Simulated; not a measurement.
## Run report: BaF2, GW calculation

System: BaF2 (3 atoms in the cell).
Method: DFT, LDA, plane waves, PAW, no spin polarisation.

The structure was built on a prototype by a generator. The geometry comes from this level: r2SCAN. It belongs to a series of runs on one base structure; here: G0W0 settings.

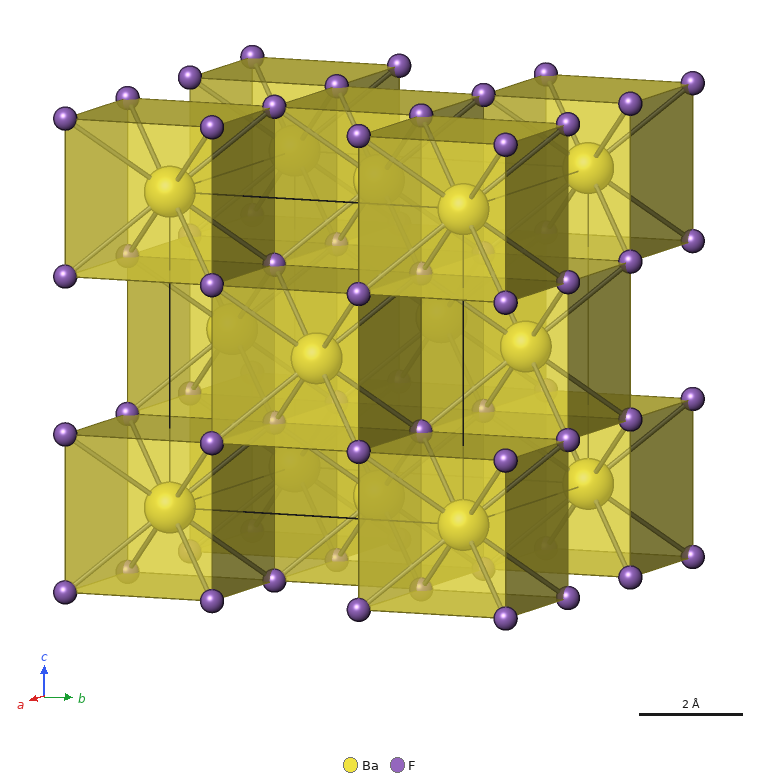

**Figure 1.** The structure (polyhedral view of the cell 4 times as large as that of the calculation, set on its symmetry axes, seen slightly off an axis; polyhedra are completed across the faces of the cell). An atom can appear more than once, as a periodic image.

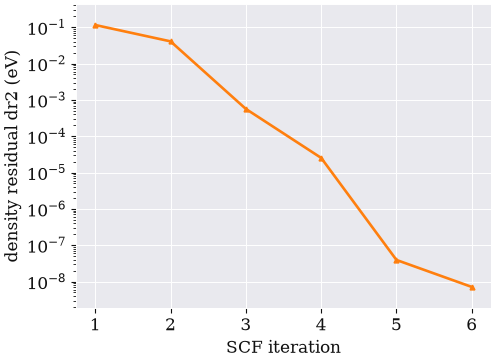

**Figure 2.** Convergence of the self-consistent field: density residual dr2 against the SCF iteration. The residual falls at every step.

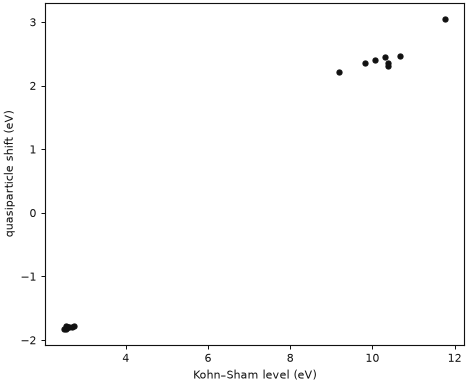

**Figure 3.** Quasiparticle corrections (linearised) against the Kohn–Sham levels, for the bands and k-points computed. On this mesh the gap goes from 6.46 to 10.39 eV.

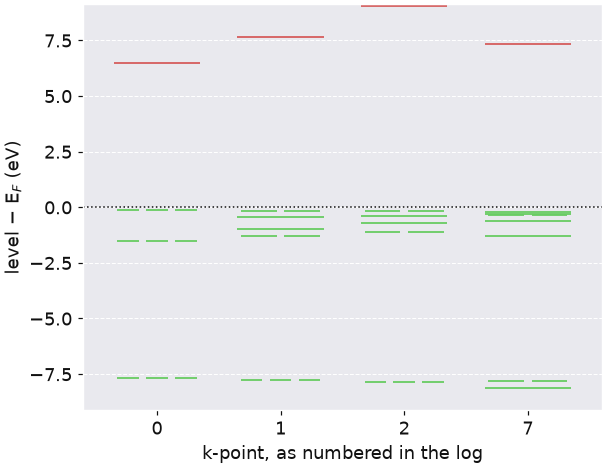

**Figure 4.** Kohn–Sham levels near the Fermi level (dotted) at the few k-points that the log prints; levels within 0.02 eV of each other stand side by side. Among these points the highest filled and lowest empty levels are 6.57 eV apart; the gap on the full mesh, 6.46 eV, has an edge at a point that isn't printed.

These pictures come from the run below.

### Input file
```yaml
crystal:
  lattice:
    - [0.0, 3.0971637718, 3.0971637718]
    - [3.0971637718, 0.0, 3.0971637718]
    - [3.0971637718, 3.0971637718, 0.0]
  atoms:
    - { symbol: Ba, position: [0.0, 0.0, 0.0] }
    - { symbol: F, position: [0.25, 0.25, 0.25] }
    - { symbol: F, position: [0.75, 0.75, 0.75] }
kpoints:
  mp_grid: { grid: [4, 4, 4] }
hamiltonian:
  xc: lda
scf:
  occupations: { method: fixed }
gw:
  n_empty_bands: 15
  ecut_chi: 60
  qp_bands: [v1, c1]
  qp_kpoints: band_edges
  screening: { model: contour_deformation }
```

Launched with:
```bash
dft run input.yaml --threads 4 --pin off --max-ram 3686MiB --backend cpu --events-out ev --progress --plain --runs-dir out
```

### Log
```
Engine: dft, aarch64-unknown-linux-gnu
Pseudopotentials: kind: paw
Pseudopotential: Ba, paw, valence charge 10, recommended cutoff 420 eV (normal), Ba.paw
Pseudopotential: F, paw, valence charge 7, recommended cutoff 420 eV (normal), F.paw
Functional definition: SPW92
  exchange = slater_x
  correlation = pw_c
Crystal: 3 atoms, lattice volume = 59.419 Å³
Basis set: ecut = 420 eV, 1211 PW (Γ)
Bands: 16, of which v1, the nominal top of the filled ones, is band 12 counted from 1 (11 counted from 0)
Symmetry: 48 space group operations
Space group: Fm-3m (ITA 225), of the structure as read, at distance tolerance 3.9e-5 Å
k-points: 8 of 64
Non-local potential: Ba, projectors of the file, l = 0: 3, l = 1: 2, l = 2: 2, l = 3: 2
Non-local potential: F, projectors of the file, l = 0: 2, l = 1: 2, l = 2: 1
PAW form: soft (Blöchl's): semilocal exchange-correlation on the pseudo side does not see the compensation charge
PAW frozen core: Ba, regenerated for the run's functional, and the local potential with it (the file was generated under x = pbe(κ = 0.804, μ = 0.2195149727645171), c = pbe(β = 0.06672455060314922))
PAW frozen core: F, regenerated for the run's functional, and the local potential with it (the file was generated under x = pbe(κ = 0.804, μ = 0.2195149727645171), c = pbe(β = 0.06672455060314922))
PAW one-centre angular grid: Ba, 194 points (default); XC on 64 Gauss nodes
PAW one-centre angular grid: F, 110 points (default); XC on 64 Gauss nodes
Initial density: superposition of atomic densities (neutral atoms: chi_scale 0, normalization atom), corrected by the library's trained network
Initial wavefunctions: pseudopotential atomic-orbital guess
Functional: x = slater, c = lda
SCF iter   1: F=—  HF=-7373.319466 eV  |F-HF|=—  |Δ(HF+E_count)|=         —  Δρ=1.61e-2  dr2=1.15e-1  ethr=1.77e-3  ⟨swp⟩=5.1  Hψ=669  notcnv=0  defer=11
preconditioner: auto → none  [insulator: Δε(μ)=6.185 eV  Ē_g=16.350 eV  n_scr=14 (ndim 8)  ℏωp=23.6 eV  f_vac=0.138  ε∞_Penn≈3.1]
SCF iter   2: F=—  HF=-7373.299276 eV  |F-HF|=—  |Δ(HF+E_count)|=   2.02e-2  Δρ=1.11e-2  dr2=4.08e-2  ethr=4.80e-4  ⟨swp⟩=2.1  Hψ=302  notcnv=0  defer=9
SCF iter   3: F=—  HF=-7373.287383 eV  |F-HF|=—  |Δ(HF+E_count)|=   1.19e-2  Δρ=1.41e-3  dr2=5.64e-4  ethr=1.70e-4  ⟨swp⟩=2.2  Hψ=213  notcnv=0  defer=10
SCF iter   4: F=—  HF=-7373.287179 eV  |F-HF|=—  |Δ(HF+E_count)|=   2.04e-4  Δρ=2.95e-4  dr2=2.53e-5  ethr=2.35e-6  ⟨swp⟩=2.6  Hψ=290  notcnv=0  defer=12
iter 5 did not close the SCF: its close was put off for the readings that it lacked (scf_convergence_deferred on its scf_iter line)
SCF iter   5: F=-7373.287172 eV  HF=-7373.287172 eV  |F-HF|=6.05e-9  |Δ(HF+E_count)|=   7.00e-6  Δρ=1.42e-5  dr2=3.92e-8  ethr=1.05e-7  ⟨swp⟩=2.0  Hψ=180  notcnv=0  defer=6
SCF iter   6: F=-7373.287172 eV  HF=-7373.287172 eV  |F-HF|=5.40e-9  |Δ(HF+E_count)|=   1.97e-8  Δρ=5.22e-6  dr2=7.10e-9  ethr=1.63e-10  ⟨swp⟩=4.4  Hψ=711  notcnv=0
SCF 1 converged in 6 iterations: F = -7373.287172 eV  dr2 = 7.10e-9
  greatest PAW one-centre occupation: 0.955 electrons in one spin orbital (limit 2), on the Ba atom at site 0 (counted from 0), in its partial waves of l = 0
NSCF: frozen V_eff on 8 k-points
G₀W₀ screening: q 1/8
G₀W₀ screening: q 2/8 (q-point 5)
G₀W₀ screening: q 3/8 (q-point 6)
G₀W₀ screening: q 4/8 (q-point 2)
G₀W₀ screening: q 5/8 (q-point 4)
G₀W₀ screening: q 6/8 (q-point 8)
G₀W₀ screening: q 7/8 (q-point 3)
G₀W₀ screening: q 8/8 (q-point 7)
G₀W₀ self-energy: k 1/8
G₀W₀ self-energy: k 2/8
G₀W₀ self-energy: k 3/8
G₀W₀ self-energy: k 4/8
G₀W₀ self-energy: k 5/8
G₀W₀ self-energy: k 6/8
G₀W₀ self-energy: k 7/8
G₀W₀ self-energy: k 8/8
NSCF: frozen V_eff on 1 k-points
SCF converged after 6 iterations
Free energy (F): -7373.287172 eV
Harris-Foulkes:  -7373.287172 eV  (|F-HF|=5.40e-9)
Internal energy: -7373.287172 eV  (E = F + TS)
E sigma→0 (E₀):  -7373.287172 eV
Fermi energy:    2.731333 eV
--- Per-component energies (eV) ---
  E_band       = -108.958842
  E_kinetic    = 579.558489
  E_local      = -1547.466237  (includes V_loc(G=0)·N_el)
  E_nonlocal   = 211.151467
  E_hartree    = 579.780690
  E_xc         = -324.268489
  E_vxc        = -339.563401  (∫ρ·V_xc dr)
  E_paw        = -5432.274213  (= ΣΔE_a)
  E_vpaw       = -172.201308  (= ΣTr[D̂ρ^β])
  E_aug_tail   = 0.004053  (compensation charges beyond the density's cutoff)
  E_ewald      = -1440.281951
  E_core_change = 0.509019  (= ΣΔE_core)
  E_smearing   = -0.000000  (= −TS)
  E_closure    = 0.000000  (closes the sum)
  Σ components = -7373.287172   (vs F -7373.287172, Δ=0.00e0)
--- Band table (eV; the first three rows and the last of 8) ---
  k-point 0: bands = ["-20.1474", "-15.7920", "-15.7503", "-4.9428", "-4.9428", "-4.9428", "1.1935", "1.1935", "1.1935", "2.6242", "2.6242", "2.6242", "9.1957", "11.9229", "11.9229", "14.1562"]
  k-point 1: bands = ["-20.0431", "-15.8984", "-15.8321", "-5.0419", "-5.0321", "-5.0321", "1.4179", "1.4179", "1.7683", "2.2867", "2.5667", "2.5667", "10.3733", "11.8743", "11.8743", "13.4448"]
  k-point 2: bands = ["-19.9308", "-16.0527", "-15.8752", "-5.1207", "-5.1165", "-5.1165", "1.6080", "1.6080", "2.0375", "2.3572", "2.5490", "2.5490", "11.7753", "11.8937", "11.8937", "11.9103"]
  k-point 7: bands = ["-19.8545", "-16.0290", "-16.0290", "-5.3904", "-5.0670", "-5.0670", "1.4577", "2.1138", "2.3732", "2.3732", "2.4144", "2.5028", "10.0680", "12.5124", "12.5925", "12.5925"]
--- G₀W₀: contour deformation, 4 samples at zero and on the imaginary axis and 2 off it, 64 q-points, 15 empty bands' worth ---
  eigenvalues of the whole cell's RPA ε∞ on this k-mesh (on a slab, of 1 + 4πα/V) = 2.1782, 2.1782, 2.1782; static W/v taken at q = 0 is 0.459091
  bands read: the sum over 27 bands ends inside a degenerate multiplet in 5 slots, whose members it reads at an even weight; the widest, k=0: bands 26 to 28 (counted from 1) at 2/3 each
  gw.qp_kpoints: band_edges: 8 of 8 stored k-points solved, in 1 pass; an edge of the gap read off the rows below is read off those points alone
    ik  band        ε_KS         Σx   Σc(E_QP)       V_xc       Z   E_QP_lin       E_QP  E_QP is
     0    12      2.6242   -30.6969     5.6454   -23.2961  0.7697     0.8214     0.8688  root
     0    13      9.1957    -4.8851    -2.4295    -9.5007  0.8899    11.4144    11.3818  root
     1    12      2.5667   -30.4725     5.5866   -23.1404  0.7710     0.7744     0.8211  root
     1    13     10.3733    -5.7933    -2.3699   -10.4301  0.8826    12.6790    12.6401  root
     2    12      2.5490   -30.4672     5.5340   -23.2018  0.7725     0.7719     0.8176  root
     2    13     11.7753    -7.6618    -2.5336   -13.1727  0.8752    14.8279    14.7526  root
     3    12      2.6807   -30.8774     5.6238   -23.5092  0.7708     0.8901     0.9364  root
     3    13     10.3802    -6.8471    -2.2833   -11.4380  0.8732    12.7294    12.6878  root
     4    12      2.6013   -30.7427     5.6151   -23.3839  0.7704     0.8111     0.8577  root
     4    13     10.3057    -6.4474    -2.3407   -11.1848  0.8722    12.7482    12.7023  root
     5    12      2.7313   -31.0132     5.6071   -23.6697  0.7715     0.9496     0.9950  root
     5    13     10.6669    -5.6326    -2.4303   -10.4753  0.8762    13.1267    13.0792  root
     6    12      2.5567   -31.0927     5.8020   -23.5174  0.7651     0.7336     0.7834  root
     6    13      9.8099    -6.9868    -2.2229   -11.5186  0.8707    12.1586    12.1188  root
     7    12      2.5028   -30.9799     5.8033   -23.3989  0.7649     0.6748     0.7252  root
     7    13     10.0680    -6.5187    -2.3072   -11.1858  0.8720    12.4710    12.4278  root
```

### Key numbers

```csv
quantity,value
outcome,converged
space group (tolerance 0.01 Å),Fm-3m (225)
electrons treated,24
free energy,−7373.2872 eV
Fermi energy,2.731 eV
gap on the k-point mesh,6.46 eV
quasiparticle gap on the mesh,10.39 eV
hardware,"4 threads of Arm Neoverse N1, 60 GiB of memory available, shared host"
wall time,2.7 s (CPU time 7.9 s)
peak memory,0.28 GiB
```

Settings noted for this run: G0W0 settings. The GW levels are not extrapolated in basis or mesh.
